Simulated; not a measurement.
# Sc: what the fields show

The calculation's input:

```
crystal:
  lattice:
    - [0.0, 3.3279691084, 3.3279691084]
    - [3.3279691084, 0.0, 3.3279691084]
    - [3.3279691084, 3.3279691084, 0.0]
  atoms:
    - { symbol: Sc, position: [0.125, 0.125, 0.125], spin: 1.0 }
    - { symbol: Sc, position: [0.875, 0.875, 0.875], spin: 1.0 }
hamiltonian:
  xc: pbe
  pseudopotentials:
    kind: paw
    paw:
      Sc: "pseudopotentials/Sc.paw"
basis:
  ecutwfc: 420
  fft_grid_basis: typed
kpoints:
  mp_grid: { grid: [10, 10, 10], shift: [0, 0, 0] }
magnetization:
  spin_polarized: true
scf:
  occupations: { method: fermi_dirac, width: 0.05 }
  lower_state_search: "off"
output:
  stress: true
  write_density: true
  write_potential: true
  elf: true
  volumetric_format: npy
```

Run with:

```sh
dft run input.yaml --threads 2 --pin off --max-ram 6144MiB --backend cpu --events-out ev --progress --plain --runs-dir out
```

Below, planes, directions and counts refer to the conventional cell (a = 6.66 Å, b = 6.66 Å, c = 6.66 Å, α = 90.00°, β = 90.00°, γ = 90.00°).

Space group Fd-3m; set up as Sc, diamond; a generated structure, not necessarily the stable one; changed on purpose from its base cell (volume × 1.08); spin-polarised.

Level of theory: DFT, PBE, plane waves (420 eV) with PAW, scalar-relativistic.

Core electrons are frozen (PAW), and the valence fields are smoothed inside the atomic spheres.

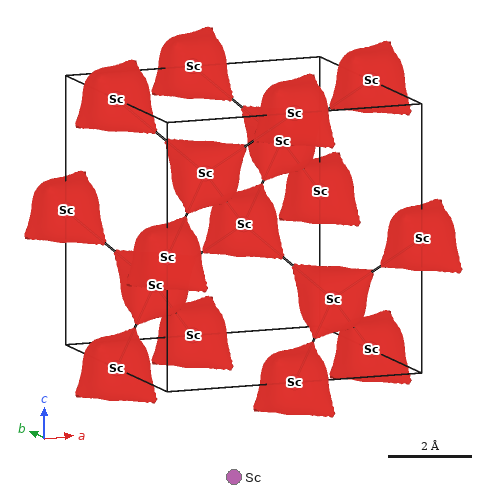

Figure 1. Isosurface of the magnetisation density (up minus down) at +0.08 e/Å³ (red), seen slightly off an axis. Sticks mark near contacts.

Question: Where is the spin, and how is it ordered?

Answer: The spin density sits on Sc: +0.8 μB (×8) in one cell of 8 atoms: parallel moments (a ferromagnetic arrangement) in this solution. The cell of the calculation (2 atoms) carries 2.3 μB of net spin moment.

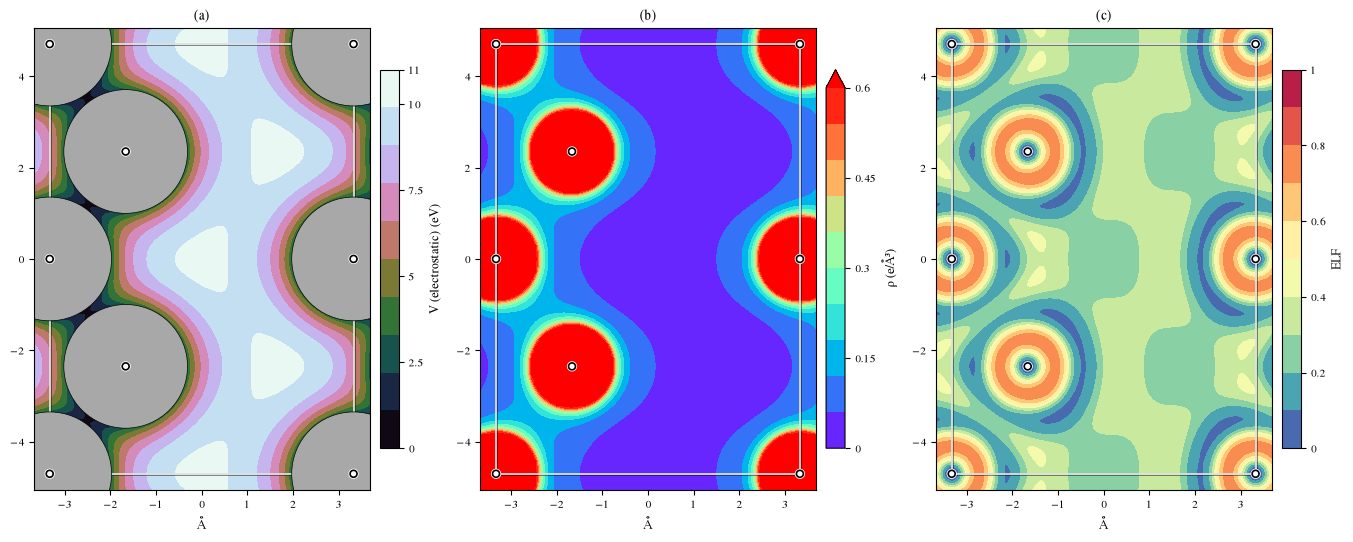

Figure 2. (a) electrostatic potential energy of an electron; (b) valence charge density (pseudo); (c) electron localisation function on the (110) plane of the conventional cell. Circles mark the nuclei in the plane (Sc). Grey discs cover the atomic cores in the potential map.

Question: What does the map show?

Answer:
- Atoms in the plane: Sc.
- Sc–Sc (2.88 Å): ρ at the midpoint is about 0.16 e/Å³; the ELF is about 0.25 at the midpoint; no shared electron pair shows on this line.
- Between the atoms the lowest density in this plane is 0.03 e/Å³.
- The features right at Sc lie inside the PAW spheres, where the map follows smoothed inner orbitals and isn't to be read closely.
- Outside the cores the potential energy rises away from the atoms and is highest about 2.9 Å from the nearest atoms; its zero is arbitrary.

Question: Does the calculation give a band gap?

Answer: It has no gap at the Fermi level in this calculation.

Time and hardware: a run of the PBE equation of state behind this (2 atoms in its input) took 10 s of wall time on 2 threads of Arm Neoverse V2, with a peak memory of 0.41 GiB. The host was shared with other jobs. The program was a development build.
